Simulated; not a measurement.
## Band-structure calculation, with input and output: MoSe$_{2}$ (part 2 of 2)

Continued. System: MoSe$_{2}$ (3 atoms in the cell). Method: DFT, HSE06, plane waves, PAW, no spin polarisation; cutoff 420 eV, 6×6×6 k-mesh, fixed occupations. The structure was built on a prototype by a generator. The geometry comes from this level: r2scan-rvv10 (a point of a series of strains). It belongs to a series of runs on one base structure; here: uniaxial_x strain +3.0%.

Geometry of the input (Å; fractional positions):
```
1.7038  0.9550  6.5331
-1.7038  0.9550  6.5331
0.0000  -1.9101  6.5331
Mo -0.0012  -0.0012  0.0024
Se 0.4177  0.4177  0.4156
Se 0.2502  0.2502  0.2486
```

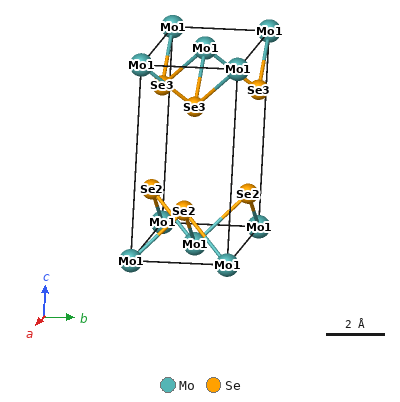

*The structure as given in the input (ball-and-stick view of the cell 2 times as large as that of the calculation, set on its symmetry axes, seen slightly off an axis; atoms are numbered from 1 in the order of the input).*

### Output, continued
```
--- Per-component energies (eV) ---
  E_band       = -982.999684
  E_kinetic    = 674.711111
  E_local      = -6163.562365  (includes V_loc(G=0)·N_el)
  E_nonlocal   = -1050.717613
  E_hartree    = 2905.485286
  E_xc         = -314.494405
  E_vxc        = -339.311784  (∫ρ·V_xc dr)
  E_exx        = -178.237581  (= α·E_x^exact, valence–valence)
  E_paw        = -6923.803524  (= ΣΔE_a)
  E_vpaw       = 441.386646  (= ΣTr[D̂ρ^β])
  E_aug_tail   = -0.001138  (compensation charges beyond the density's cutoff)
  E_ewald      = -4847.894044
  E_core_change = -2.581204  (= ΣΔE_core)
  E_smearing   = -0.000000  (= −TS)
  E_closure    = 0.000000  (closes the sum)
  Σ components = -15901.095478   (vs F -15901.095478, Δ=0.00e0)
--- Forces (eV/Å), atoms counted from 1 ---
  atom   1  Mo     0.00000000     0.02055962     0.00305608
  atom   2  Se     0.00000000    -0.01115798    -0.34152328
  atom   3  Se     0.00000000    -0.00940096     0.33846029
  max |Σ_I F_I| component: 6.91e-6 eV/Å
--- Stress (GPa, compression-positive) ---
       -7.055889       0.000000       0.000000
        0.000000      -3.518193      -0.091003
        0.000000      -0.091003      -1.297821
  P = ⅓ Tr σ = -3.9573 GPa (-39.573 kbar)
--- Band table (eV; the first three rows and the last of 68) ---
  k-point 0: bands = ["-54.0946", "-40.4971", "-40.4966", "-40.4955", "-40.4950", "-40.4519", "-40.4509", "-40.4489", "-40.4479", "-40.4340", "-40.4295", "-26.8058", "-26.6702", "-26.6304", "-4.9196", "-3.4086", "4.2173", "8.0126", "8.3009", "9.2305", "9.4051", "10.2328", "10.2825", "14.0423", "14.2089", "14.4283", "14.6883"]
  k-point 1: bands = ["-54.0883", "-40.4965", "-40.4960", "-40.4950", "-40.4945", "-40.4522", "-40.4510", "-40.4493", "-40.4481", "-40.4334", "-40.4290", "-26.7905", "-26.7042", "-26.6886", "-4.5143", "-3.2273", "4.7110", "7.3704", "8.2250", "8.4156", "8.6093", "10.1136", "10.3629", "13.4324", "13.9030", "13.9829", "14.5823"]
  k-point 2: bands = ["-54.0756", "-40.4965", "-40.4949", "-40.4939", "-40.4923", "-40.4528", "-40.4514", "-40.4499", "-40.4484", "-40.4324", "-40.4280", "-26.8494", "-26.7594", "-26.7253", "-3.5527", "-2.8038", "5.1090", "6.2147", "6.6158", "7.6911", "9.2650", "9.3770", "9.7367", "13.1128", "13.2603", "14.9189", "15.1476"]
  k-point 67: bands = ["-54.0946", "-40.4971", "-40.4966", "-40.4955", "-40.4950", "-40.4520", "-40.4510", "-40.4488", "-40.4478", "-40.4338", "-40.4297", "-26.8059", "-26.6702", "-26.6305", "-4.6715", "-3.7967", "5.2944", "7.7963", "7.9938", "8.2820", "9.2648", "9.4452", "11.2730", "14.1600", "14.2728", "14.3287", "14.5334"]
```

### File bands.tsv
```
# k_distance	band_0	band_1	band_2	band_3	band_4	band_5	band_6	band_7	band_8	band_9	band_10	band_11	band_12	band_13	band_14	band_15	band_16	band_17	band_18	band_19	band_20	band_21	band_22	band_23	band_24	band_25	band_26
# fermi_ev = 11.273049
# lock_threshold_ev = 1e-6
# [0, 0, 0] at k_distance = 0.000000
# [-0.5, -0.5, -0.5] at k_distance = 0.480871
# [-0.5, -0.1809128536, -0.8190871464] at k_distance = 1.684171
# [-0.1809128536, 0.1809128536, -0.5] at k_distance = 2.017606
# [0, 0, -0.5] at k_distance = 2.684774
# [0, 0.3404564268, -0.3404564268] at k_distance = 3.333105
# [-0.3404564268, 0, -0.6595435732] at k_distance = 3.657093
# [-0.5, 0, -0.5] at k_distance = 4.258743
# [-0.1628215682, 0.1628215682, -0.5] at k_distance = 4.914209
# [0.083333, -0.260417, 0.408854] at k_distance = 7.436675
# levels_relative_to = fermi_ev
# free_energy_ev = -15901.095478
# largest_residual_norms_ev = 2.780e-5 1.907e-4 1.659e-4 2.136e-4 2.153e-4 1.365e-4 1.478e-4 1.551e-4 1.536e-4 1.357e-4 1.692e-4 9.740e-5 1.201e-4 1.228e-4 2.545e-4 2.139e-4 9.625e-4 9.816e-4 8.714e-4 1.340e-3 1.182e-3 9.411e-4 9.310e-4 1.070e-3 1.176e-3 1.041e-3 1.168e-3
0.000000	-65.367646	-51.770143	-51.769621	-51.768576	-51.768092	-51.724993	-51.723936	-51.721970	-51.720952	-51.707005	-51.702591	-38.078885	-37.943220	-37.903484	-16.192616	-14.681645	-7.055730	-3.260448	-2.972196	-2.042533	-1.867991	-1.040225	-0.990499	2.769268	2.935890	3.155244	3.415253
0.480871	-65.367646	-51.770149	-51.769625	-51.768576	-51.768092	-51.725073	-51.724018	-51.721897	-51.720879	-51.706893	-51.702701	-38.078952	-37.943242	-37.903504	-15.944542	-15.069778	-5.978649	-3.476734	-3.279207	-2.991070	-2.008241	-1.827853	0.000000	2.886938	2.999791	3.055680	3.260344
1.684171	-65.341322	-51.768090	-51.767239	-51.766316	-51.765601	-51.726185	-51.724755	-51.722936	-51.721633	-51.704893	-51.700495	-38.131690	-38.100861	-38.012805	-13.978178	-13.804591	-6.053128	-5.575530	-4.827856	-4.436666	-3.808127	-2.740397	-0.508287	1.278677	2.764050	3.322572	4.585920
2.017606	-65.341651	-51.767945	-51.767417	-51.766139	-51.765864	-51.726141	-51.724781	-51.722849	-51.721675	-51.704912	-51.700523	-38.136737	-38.092367	-38.013365	-13.986590	-13.825275	-6.034678	-5.541324	-4.846593	-4.423168	-3.770687	-2.807955	-0.505788	1.242247	2.792793	3.346383	4.582906
2.684774	-65.342306	-51.769649	-51.767861	-51.765871	-51.764295	-51.726119	-51.724570	-51.723214	-51.721551	-51.704976	-51.700547	-38.194002	-38.016719	-38.016710	-14.213891	-13.828605	-6.783531	-5.646380	-4.952515	-3.951780	-2.201271	-1.592325	-1.259393	1.871511	2.260302	4.004769	4.022365
3.333105	-65.341432	-51.767985	-51.767345	-51.766207	-51.765747	-51.726163	-51.724773	-51.722886	-51.721659	-51.704899	-51.700503	-38.132252	-38.099363	-38.012941	-13.980877	-13.807484	-6.052247	-5.538838	-4.883671	-4.436097	-3.724612	-2.823642	-0.494659	1.235121	2.780440	3.335406	4.598504
3.657093	-65.341432	-51.767985	-51.767345	-51.766207	-51.765747	-51.726163	-51.724773	-51.722886	-51.721659	-51.704899	-51.700503	-38.132252	-38.099363	-38.012941	-13.980877	-13.807484	-6.052247	-5.538838	-4.883671	-4.436097	-3.724612	-2.823642	-0.494659	1.235121	2.780440	3.335406	4.598504
4.258743	-65.345221	-51.769808	-51.768084	-51.766173	-51.764631	-51.725812	-51.724773	-51.722651	-51.721649	-51.705111	-51.700788	-38.205071	-38.021514	-37.974519	-14.226376	-14.054086	-6.701817	-5.776911	-4.652309	-3.553741	-2.874702	-1.492824	-1.271099	1.779490	2.378196	3.563558	4.597890
4.914209	-65.341302	-51.768026	-51.767287	-51.766254	-51.765672	-51.726167	-51.724793	-51.722880	-51.721670	-51.704892	-51.700493	-38.128153	-38.104881	-38.012715	-13.979406	-13.796410	-6.058967	-5.565458	-4.908234	-4.387869	-3.704803	-2.841201	-0.502734	1.233258	2.774533	3.328758	4.595519
7.436675	-65.341451	-51.767965	-51.767365	-51.766182	-51.765779	-51.726156	-51.724784	-51.722871	-51.721670	-51.704900	-51.700504	-38.132131	-38.099325	-38.012968	-13.982083	-13.807308	-6.050976	-5.540854	-4.889848	-4.425706	-3.717545	-2.832295	-0.495991	1.227107	2.782779	3.330105	4.607644
```

### File v_z.tsv
```
# z_ang	v_es[eV]	v_tot[eV]
# format = dft-planar-average/11
# xc	hse06
# density_cutoff_ev	1680
# datasets	Mo=:simpson_from_first_knot:soft:fock:shift=0	Se=:simpson_from_first_knot:soft:fock:shift=0
# lattice	1.703780688	0.955027416	6.533123833
# lattice	-1.703780688	0.955027416	6.533123833
# lattice	0.000000000	-1.910054832	6.533123833
# sites	3
# site	42	0.000000000	-0.006994154	-0.000339771
# site	34	0.000000000	0.004061394	8.173580621
# site	34	0.000000000	0.002932760	4.893006814
0.000000	4.013104e0	-4.875655e0
0.283609	3.475883e0	-5.702391e0
0.567218	3.292023e0	-6.136762e0
0.850827	3.352939e0	-6.270747e0
1.134436	3.680682e0	-6.059976e0
1.418045	4.304787e0	-5.468904e0
1.701654	5.129159e0	-4.609028e0
1.985263	5.977931e0	-3.666634e0
2.268872	6.716797e0	-2.783122e0
2.552481	7.314501e0	-2.000334e0
2.836090	7.835986e0	-1.261502e0
3.119699	8.386333e0	-4.627293e-1
3.403308	9.035701e0	4.697581e-1
3.686917	9.747030e0	1.486198e0
3.970526	1.037036e1	2.412016e0
4.254135	1.078145e1	3.097961e0
4.537744	1.098159e1	3.505512e0
4.821353	1.094261e1	3.571872e0
5.104962	1.053434e1	3.155351e0
5.388571	9.705582e0	2.209822e0
5.672180	8.597685e0	9.047174e-1
5.955789	7.392356e0	-5.542482e-1
6.239398	6.150557e0	-2.097977e0
6.523007	4.956700e0	-3.616414e0
```

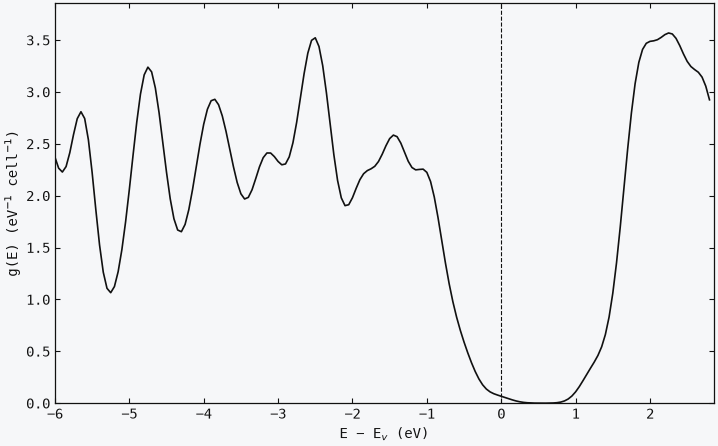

*Density of states (the curve is built from the levels of the k mesh with Gaussians 0.4 eV wide, which also blur the band edges), with energies from the valence-band top.*

There is a gap of 1.23 eV on the k-point mesh. Small ripples come from the finite k-point mesh.

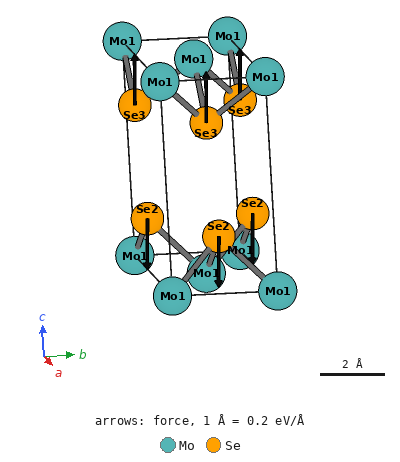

*Forces on the atoms as black arrows (ball-and-stick view of the cell 2 times as large as that of the calculation, set on its symmetry axes, seen slightly off an axis; atoms are numbered from 1 in the order of the input); the smallest are left out.*

The largest act on Se2, Se3 (0.34 eV/Å). The geometry is not a stationary point of this energy.

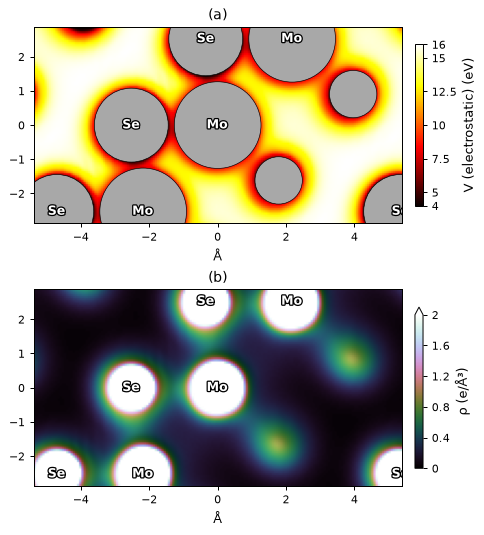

*(a) electrostatic potential (local pseudopotential plus Hartree) felt by an electron; (b) valence charge density (pseudo) on the (111) plane of the conventional cell. Grey discs, where drawn, cover atomic cores.*

Mo–Se (2.52 Å): ρ at the midpoint is about 0.55 e/Å³. Away from the nuclei the density in this plane falls to 0.02 e/Å³ at its lowest. Outside the cores the potential energy rises away from the atoms and is highest about 2.1 Å from the nearest atoms; outside the discs it spans about 11 eV, and its zero is arbitrary. The fields are those of the smooth PAW valence density.

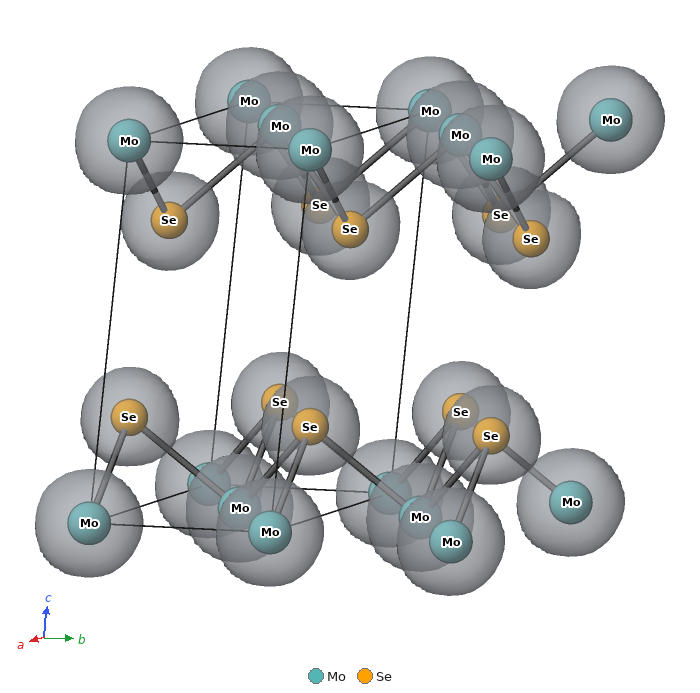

*Isosurface of the valence electron density at 0.8 e/Å³ (grey), seen slightly off an axis. Sticks mark near contacts. The outline is the cell set on symmetry axes.*

At this value the density breaks into separate islands; it holds about 70 % of the electrons treated as valence (semicore included). It is pinched off along the Mo–Se (2.52 Å) contacts. On the grid the lowest density along these lines, outside the cores, is 0.55 e/Å³ (Mo–Se, 2.52 Å).

Time and hardware: the HSE06 single point behind this (3 atoms in its input) took 91 s on 4 threads of AMD EPYC 9R45 (Zen 5), with a peak memory of 3.7 GiB. The command was `dft run input.yaml --threads 4 --pin off --max-ram 4608MiB --backend cpu --events-out ev --progress --plain --runs-dir out`. The host was shared, so the time is rough. The program was a development build.
